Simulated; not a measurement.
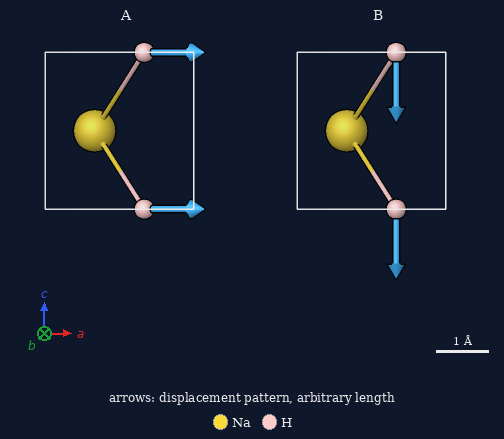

Modes of solid NaH (a generated structure), space group P-6m2 (No. 187), at the zone centre (one member of each degenerate set). Displacements are drawn as blue arrows; their common scale and sign are arbitrary. A ball-and-stick model of the cell of the calculation, seen along the b axis.

The calculation used an electronic-structure code, DFT PBE, scalar-relativistic, plane waves, PAW.

Frequencies are those without the non-analytic (LO–TO) term.

Which are infrared-active and which Raman-active?

A is E′, infrared- and Raman-active by symmetry (453 cm⁻¹). B is A₂″, infrared-active by symmetry (481 cm⁻¹).

Run time: the PBE phonon run behind this took 69 s on one thread of Arm Neoverse V1, with a peak memory of 0.63 GiB. The host was shared with other jobs. The program was a development build.
